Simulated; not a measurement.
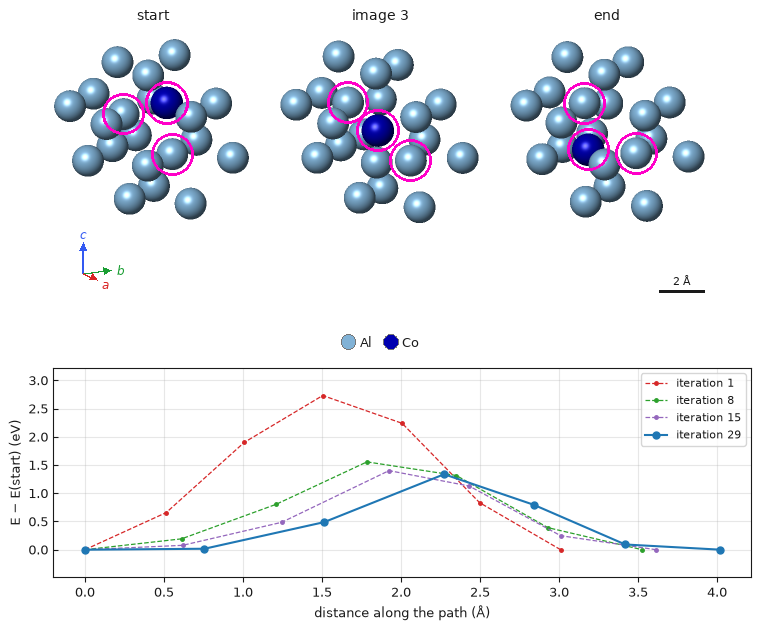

A nudged-elastic-band calculation for Al with an interstitial Co (33 atoms in the cell). Images are numbered from 0 (start) to 6 (end). The plot follows the band through its iterations. A spheres-only model of the atoms within 4.3 Å of the middle of the path, seen slightly off an axis. The atoms that move most are ringed.

Theory: DFT PBE, scalar-relativistic, plane waves, PAW. Run with plane-wave cutoff 420 eV; k-point mesh 2 × 2 × 2; Fermi-Dirac smearing 0.15 eV; spin collinear; 5 movable images; climbing image; force threshold 0.05 eV/Å; iteration limit 29; optimiser FIRE; starting path by image-dependent pair potential.

> How did the profile develop, and is the result final?

The result isn't final. The band hadn't converged when the run stopped after 29 iterations. The barrier read from it is provisional, though the highest image hardly moved in the last two iterations. The first iteration put the highest image at 2.73 eV. The barrier is about 1.34 eV in both directions, with image 3 at the top; the ends have nearly the same energy.

Limits of the set-up: the k-point mesh may be coarse for a cell with partly filled bands; the periodic images lie only 8.1 Å apart, so the values are limited by the cell's size.

PAW datasets: the set soft_1.

Timing: the PBE path search behind this (33 atoms in its input) lasted 24 min of wall time on 4 threads of Arm Neoverse V1, with a peak memory of 4.3 GiB. Launch command: `dft run input.yaml --threads 4 --pin off --max-ram 10240MiB --backend cpu --events-out ev --progress --plain --runs-dir out`. The host was shared with other jobs. The program was a development build.
